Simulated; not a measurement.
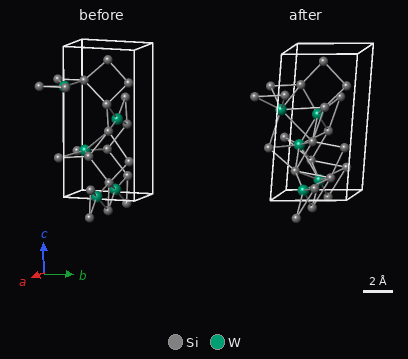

The structure of a crystal of Si₂W (a generated structure, set up in P1) (coarse preliminary run) before (left) and after (right) a relaxation, at one scale.

A ball-and-stick model of the cell of the calculation, seen slightly off an axis.

These are results of an electronic-structure code, DFT PBE, scalar-relativistic, plane waves, PAW, not measurements.

The input:
```yaml
crystal:
  lattice:
    - [-0.0101711302, 0.0130285003, -4.4681020336]
    - [0.0458142208, -5.252608164, 0.0156281193]
    - [-10.8039877031, 0.0916284417, -0.0244012178]
  atoms:
    - { symbol: Si, position: [0.5152698504, 0.486081063, 0.6042927429] }
    - { symbol: Si, position: [0.5154800199, 0.5172264808, 0.0848026738] }
    - { symbol: Si, position: [0.4982682428, 0.497389879, 0.8996514766] }
    - { symbol: Si, position: [0.4625533186, 0.4958091858, 0.4239585461] }
    - { symbol: Si, position: [0.4404157372, 0.1461708114, 0.7519522942] }
    - { symbol: Si, position: [0.5198665999, 0.2310632831, 0.2529844222] }
    - { symbol: Si, position: [0.4656171653, 0.7814598972, 0.7516250476] }
    - { symbol: Si, position: [0.5161649055, 0.8027202933, 0.2324210387] }
    - { symbol: W, position: [-0.0101305314, 0.0131430164, 0.7333504872] }
    - { symbol: W, position: [0.0386807743, 0.0513884835, 0.2653805708] }
    - { symbol: W, position: [0.0319615202, 0.5060339145, 0.4842448529] }
    - { symbol: W, position: [0.0058523973, 0.4715136921, 0.0153358471] }
basis:
  ecutwfc: 420
kpoints:
  mp_grid: { grid: [6, 4, 2] }
hamiltonian:
  xc: pbe
scf:
  occupations: { method: gaussian, width: 0.2 }
  lower_state_search: "off"
output:
  forces: true
  stress: true
  eigenvalues: true
relax:
  adjacent_minimum: "off"
  f_tol: 0.025
  max_steps: 60
  cell: { stress_tol: 0.25 }
```

Run as
```bash
dft run input.yaml --threads 1 --pin off --max-ram 2560MiB --backend cpu --events-out ev --progress --plain --runs-dir out
```

What changed between the two?

The run was cut off at its time limit before the relaxation converged, so the last structure is only a point on the way. Over 11 geometry steps the energy falls by 15.551 eV per cell of the calculation. The largest force component goes from 9.6 to 0.67 eV/Å. Pressure: 12.16 GPa at the start and −1.13 GPa at the end. The largest move relative to the cell is that of W9, 1.44 Å along [−3 0 −2]. By element the largest moves are W 1.44 Å, Si 1.09 Å. The drawn cell changes as follows: a 4.468 → 3.966 Å (−11.2 %), b 5.253 → 5.661 Å (+7.8 %), c 10.804 → 10.469 Å (−3.1 %), α 91.0° → 84.4°, β 89.7° → 98.1°, γ 90.3° → 89.3°; the volume changes by −8.7 %. Among the contacts that change: Si8–W9 5.905 → 3.114 Å, Si1–Si7 4.782 → 2.770 Å, Si4–W9 4.857 → 3.192 Å, Si5–W11 3.943 → 2.519 Å. New near contacts form: Si1–W9 (3.73 → 2.60 Å), Si4–W10 (3.86 → 2.64 Å), Si4–W9 (4.86 → 3.19 Å), Si5–W11 (3.94 → 2.52 Å). Bond angles that change, for instance: Si3–Si2–Si6 137.8° → 66.2°, Si1–Si4–Si8 142.1° → 77.2°, Si2–Si8–Si6 138.4° → 76.8°. The space group stays P1 (No. 1). Cost: 2.8 min on 1 thread of AMD EPYC 9R45 96-Core Processor (Zen 5), on a shared host, peak memory 0.62 GiB.
